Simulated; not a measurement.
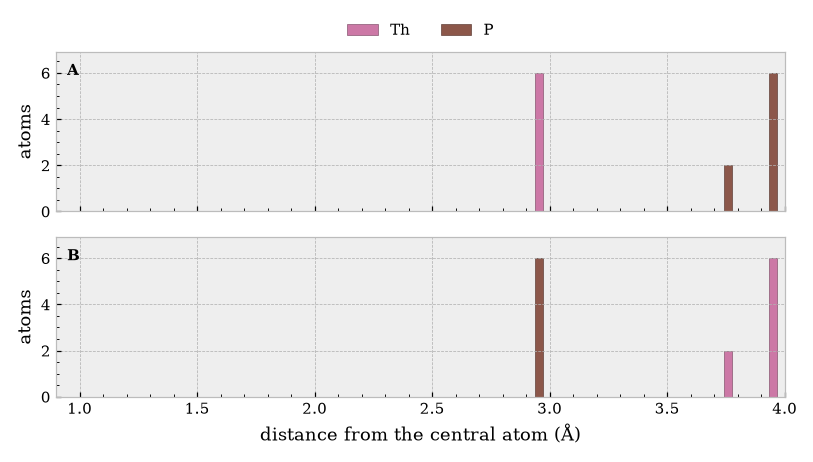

Neighbour shells computed from the structure of ThP: each bar gives the number of atoms of one element at one distance (within 0.03 Å) from a central atom. Structure used: the input geometry of an electronic-structure calculation (not necessarily at equilibrium); the starting structure was generated, so it need not be a known form of this composition.

```
a = 3.951 Å, b = 3.951 Å, c = 3.758 Å, α = 90.00°, β = 90.00°, γ = 120.00°
Th1  0.0000  0.0000  0.0000
P2  0.6667  0.3333  0.5000
```

Which atom of the list is the centre of each panel?

Answer. panel A: P2; panel B: Th1.

List the closest shells (up to six) of each central atom.

Answer. Panel A: 6 Th at 2.96 Å, 2 P at 3.76 Å, 6 P at 3.95 Å
Panel B: 6 P at 2.96 Å, 2 Th at 3.76 Å, 6 Th at 3.95 Å

Time and hardware: a run of the PBE single point behind this (2 atoms in its input) needed 17 s (wall time) on 2 threads of Arm Neoverse V2, with a peak memory of 0.41 GiB. The host was shared, so the time is rough. The program was a development build.
